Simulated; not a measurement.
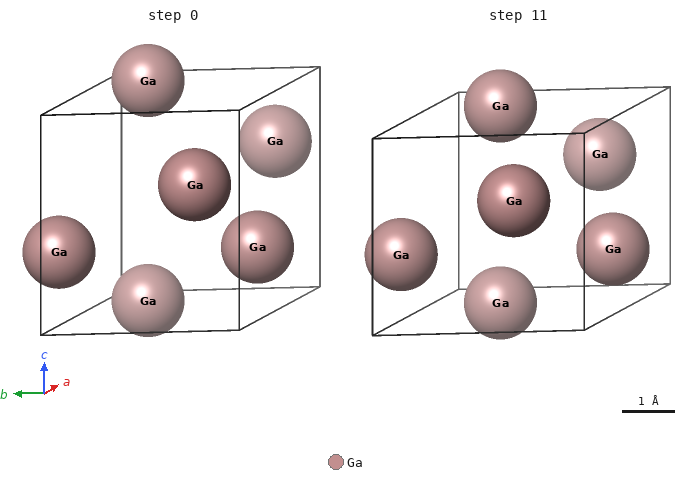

The structure of a crystal of Ga (built on the trigonal selenium_152 type) (coarse preliminary run) before (left) and after (right) a relaxation, at one scale.

The picture is a spheres-only view of the cell of the calculation, seen from a free direction.

Case: trigonal selenium type (P3_121, No. 152).

All numbers below come from DFT PBE, scalar-relativistic, plane waves, PAW.

Input
```yaml
crystal:
  lattice:
    - [3.9088419701, 0.0, 0.0]
    - [-1.9544209851, 3.3851564455, 0.0]
    - [0.0, 0.0, 4.4347120631]
  atoms:
    - { symbol: Ga, position: [0.2254, 0.0, 0.3333333333] }
    - { symbol: Ga, position: [0.0, 0.2254, 0.6666666667] }
    - { symbol: Ga, position: [0.7746, 0.7746, 0.0] }
basis:
  ecutwfc: 420
kpoints:
  mp_grid: { grid: [6, 6, 4] }
hamiltonian:
  xc: pbe
scf:
  occupations: { method: gaussian, width: 0.1 }
  lower_state_search: "off"
output:
  forces: true
  stress: true
  eigenvalues: true
relax:
  adjacent_minimum: "off"
  f_tol: 0.04
  max_steps: 70
  cell: { stress_tol: 0.4 }
```

### What changed between the two?

The largest moves relative to the cell, 0.45 Å, are those of Ga1, Ga2 and Ga3. Ga1 goes along +a. Cell: a = b 3.909 → 4.171 Å (+6.7 %), c 4.435 → 3.971 Å (−10.5 %). Volume +1.9 %. Near-neighbour distances that change, for instance: Ga1–Ga2 2.125 → 2.748 Å, Ga1–Ga2 (another image) 3.076 → 2.748 Å. Among the angles between lasting bonds that change: Ga2–Ga1–Ga3 103.1° → 81.3°. The space group (tolerance 0.01 Å) goes from P3_121 (No. 152) to R-3m (No. 166). After 8 accepted moves (11 points after the start) the energy has fallen by 2.673 eV per cell of the calculation. The largest force component goes from 5.6 to 0.00015 eV/Å. The pressure goes from 20.58 to 0.00 GPa. The line search rejected the trial steps at points 8, 9 of the run, counted from 0. At 1 point the geometry stayed and the basis and grid were re-selected for the new cell (energy shift of 0.6 meV per cell of the calculation at most each time).

Time and hardware: the PBE cell relaxation behind this (3 atoms in its input) took 46 s on one thread (processor not recorded). The program was a development build.
